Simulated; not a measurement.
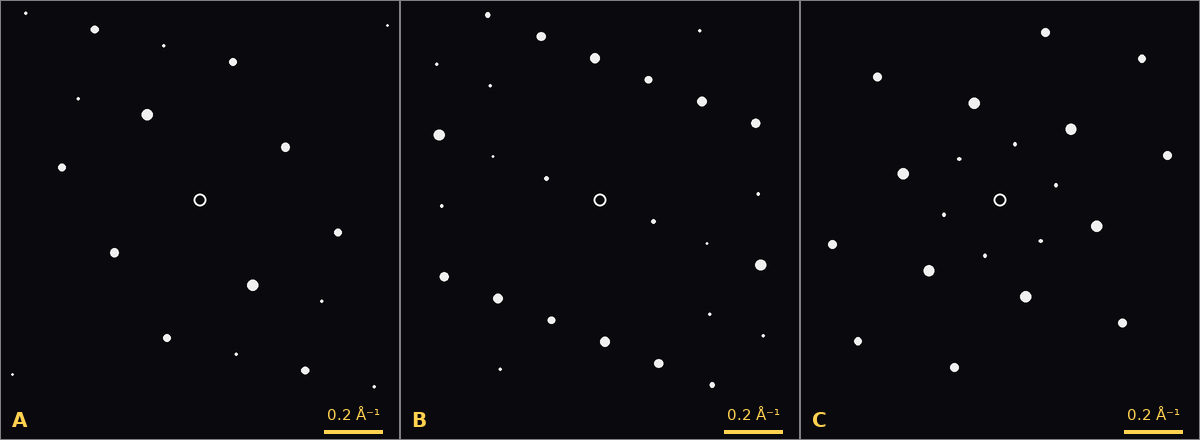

Kinematic zone-axis patterns, calculated for 300 keV electrons with B = 0.5 Å².

All three come from BaBiAu, space group P6_3/mmc (No. 194), a = 5.707 Å, c = 6.948 Å (hexagonal axes). Structure: the end point of a relaxation with the program, DFT, PAW plane waves, r2scan; the starting structure was generated, so it need not be a known form of this composition.

| atom | site | symmetry | x | y | z |
| --- | --- | --- | --- | --- | --- |
| Au | 2a | -3m. | 0.0000 | 0.0000 | 0.5000 |
| Bi | 2c | -6m2 | 0.3333 | 0.6667 | 0.2500 |
| Ba | 2d | -6m2 | 0.3333 | 0.6667 | 0.7500 |

Q: Assign the zone axes [001], [101], [211] to A, B and C.

A: A is [211]: centred rectangular net of -1 1 1 (itself too weak to see) at d = 4.03 Å and 0 -1 1 (itself too weak to see) at d = 4.03 Å, at 89.8°. B is [101]: centred rectangular net of 0 1 0 (weak) at d = 4.94 Å and -1 1 1 (itself too weak to see) at d = 4.03 Å, at 66.0°. C is [001]: hexagonal net of 1 -1 0 (weak) at d = 4.94 Å and 1 0 0 (weak) at d = 4.94 Å, at 60.0°.

The run behind this (6 atoms in its input) took 2.7 min on 2 threads of Arm Neoverse V1. Command: `dft run input.yaml --threads 2 --pin off --max-ram 3584MiB --backend cpu --events-out ev --progress --plain --runs-dir out`. The host was shared, and the program was a development build.
